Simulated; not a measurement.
System: zincblende CdTe, space group F-43m (No. 216), 2 atoms in the primitive cell, relaxed with r2SCAN; cubic a = 6.560 Å. Run without spin-orbit coupling: PBE, built-in PAW set, 6×6×6 k mesh, 420 eV cutoff, Fermi-Dirac smearing of 0.02 eV. Run with it: PBE, built-in PAW set, 6×6×6 k mesh, 420 eV cutoff, Fermi-Dirac smearing of 0.02 eV. Neither carries moments.

Without spin-orbit coupling the direct gaps are 0.66 eV at Γ and 2.51 eV at L.

> What does spin-orbit coupling change near the gap?

The threefold valence top at Γ (six states with spin) splits into a fourfold level on top and a twofold one 0.85 eV below it, the split-off level. The vertical gap goes from 0.66 to 0.39 eV at Γ and from 2.51 to 2.26 eV at L. A third of the splitting is 0.28 eV, which accounts for the change at Γ: the fourfold level rises by about that much. The smallest gap over all k points computed narrows from 0.66 eV (valence top at Γ, conduction bottom at Γ) to 0.39 eV.

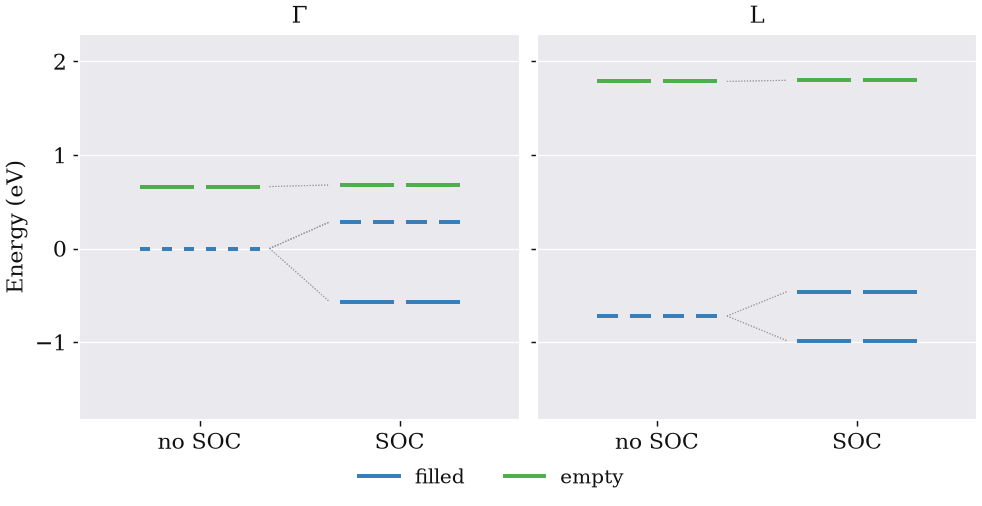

Levels at Γ and L, each bar one state with spin counted. Zero is the valence top without spin-orbit coupling, and the two sets are aligned on the mean of the six top valence states at Γ.

LDA, GGA and most meta-GGA functionals understate gaps.

Run times: of two timed runs behind this (inputs of 2 atoms), the shorter needed 2.5 s of wall time and the longer 4.6 s, on 4 threads of Arm Neoverse V2. Among them: PBE band structure, 2.5 s. Launch command: `dft run input.yaml --threads 4 --pin off --max-ram 7372MiB --backend cpu --events-out ev --progress --plain --runs-dir out`. The hosts were shared, and the program was a development build.
